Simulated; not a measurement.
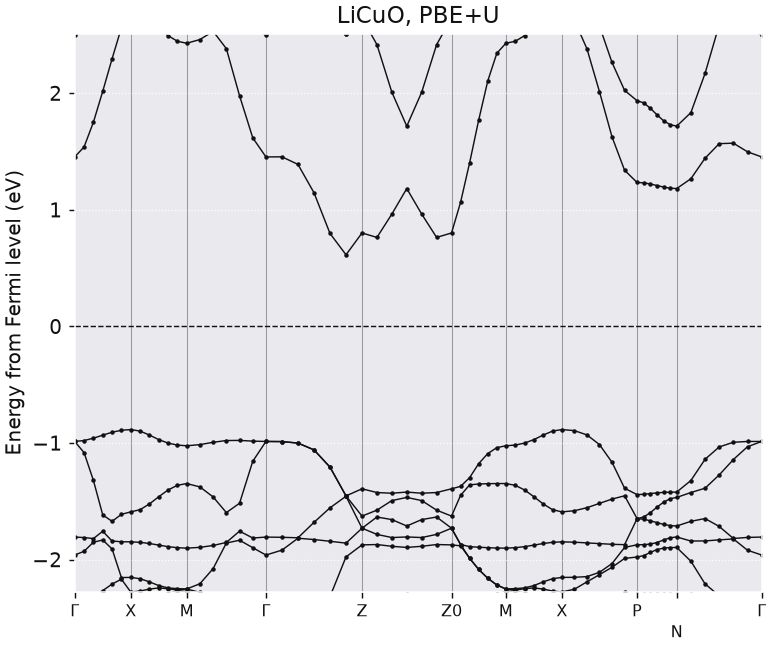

The picture comes from a calculation with the program.

Band structure. Energies are counted from the Fermi level. The path runs straight from each named point to the next. The path has few k points, so lines between them are rough.

This input was run:

```
crystal:
  lattice:
    - [0.0, 0.0, 4.2388395]
    - [4.0248987, -4.0248987, 2.11941975]
    - [4.0248987, 4.0248987, -2.11941975]
  atoms:
    - { symbol: O, position: [0.0, 0.2917, 0.2917] }
    - { symbol: O, position: [0.2917, 0.7083, 0.2917] }
    - { symbol: O, position: [0.0, 0.7083, 0.7083] }
    - { symbol: O, position: [0.7083, 0.2917, 0.7083] }
    - { symbol: Li, position: [0.1736, 0.3264, 0.6736] }
    - { symbol: Li, position: [0.5, 0.3264, 0.3264] }
    - { symbol: Li, position: [0.8264, 0.6736, 0.3264] }
    - { symbol: Li, position: [0.5, 0.6736, 0.6736] }
    - { symbol: Cu, position: [0.1483, 0.0, 0.2966] }
    - { symbol: Cu, position: [0.1483, 0.7034, 0.0] }
    - { symbol: Cu, position: [0.8517, 0.0, 0.7034] }
    - { symbol: Cu, position: [0.8517, 0.2966, 0.0] }
  symmetry: { detect: false, time_reversal: true }
kpoints:
  mp_grid: { grid: [5, 5, 5], shift: [0, 0, 0] }
  band_path:
    path:
      - [0.0, 0.0, 0.0]
      - [0.0, 0.0, 0.5]
      - [0.0, 0.5, 0.5]
      - [0.0, 0.0, 0.0]
      - [0.63864176, 0.31932088, -0.31932088]
      - [0.36135824, 0.68067912, 0.31932088]
      - [0.0, 0.5, 0.5]
      - [0.0, 0.0, 0.5]
      - [0.5, 0.25, 0.25]
      - [0.5, 0.5, 0.0]
      - [0.0, 0.0, 0.0]
    npoints: 6
magnetization:
  spin_polarized: true
scf:
  occupations: { method: fermi_dirac, width: 0.0792 }
  lower_state_search: "off"
  max_iter: 200
hamiltonian:
  pseudopotentials: { kind: paw }
  xc: pbe
  hubbard:
    projectors: all-electron-ortho-atomic
    sites:
      - { species: Cu, l: d, u_eff: 2.36 }
      - { species: O, l: p, u_eff: 4.65 }
basis:
  ecutwfc: 420
  fft_grid_basis: typed
output:
  forces: true
  stress: true
  eigenvalues: true
  bader: true
  populations: true
  elf: true
  write_potential: true
  volumetric_format: npy
  dos:
    e_range: [-12, 8]
    de: 0.05
    projected: { site_lists: { Cu: [Cu], Li: [Li], O: [O] } }
checkpoint:
  read: saved_state
```

What does the band structure say about the gap?

Answer. A semiconductor. The gap along this path is 1.50 eV and indirect, from the valence-band top at X to the conduction-band bottom between Γ and Z; the smallest direct gap is 2.00 eV, between Γ and Z.

How many bands meet at the valence-band top?

Answer. The top valence level at X is a single band, not degenerate (spin aside).

What are the direct gaps at Z0, N and Γ?

Answer. The direct gaps are 2.19 eV at Z0, 2.60 eV at N and 2.44 eV at Γ.

The structure was built from a prototype or by substitution, so it need not be a known phase. The atoms aren't at rest in this cell (largest force 6.7 eV/Å), so the relaxed material can differ. The run started without moments. The cell is at 23 GPa in this functional.

Timing: the run behind this (12 atoms in its input) took 87 s on 2 threads (processor not recorded). The program was a development build.
